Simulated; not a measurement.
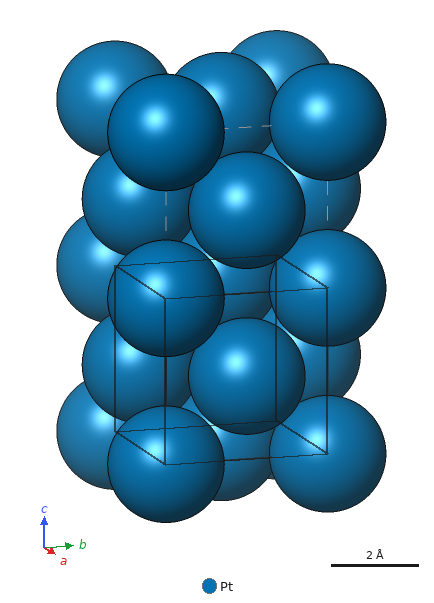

Shown here is a space-filling view of the crystal, taken slightly off an axis. The conventional unit cell (solid box) is repeated to 1×1×2 cells.

Pt, space group Fm-3m (No. 225), a = 3.92 Å, b = 3.92 Å, c = 3.92 Å, α = 90.00°, β = 90.00°, γ = 90.00°.

Method used: DFT r2SCAN, scalar-relativistic, plane waves, PAW. It ran with a kinetic-energy cutoff of 500 eV, k-points about 0.20 Å⁻¹ apart, Gaussian smearing of 0.05 eV, no spin polarisation.

Question: Is it conducting or gapped at this level?

Answer: No gap: in this calculation bands cross the Fermi level.

Question: Under what pressure is the structure?

Answer: The computed pressure is 4.1 GPa (compressed: it would expand).

The initial geometry was the standard structure of this element. Earlier steps of the study, as a rule a relaxation of our own, may have changed the cell and positions, so they can lie some per cent off the listed ones. It was the input of a calculation with the program.

At this level of theory the run's own cell isn't at rest (compressed, at 4 GPa), so its distances can differ from those at equilibrium, the more so the softer the solid.

Timing: the r2SCAN single point behind this took 40 s on 4 threads of Intel Xeon 6975P-C (Granite Rapids), with a peak memory of 1.1 GiB. Launch command: `dft run input.yaml --threads 4 --pin off --max-ram 9216MiB --backend cpu --events-out ev --progress --plain --runs-dir out`. The host was shared, and the program was a development build.
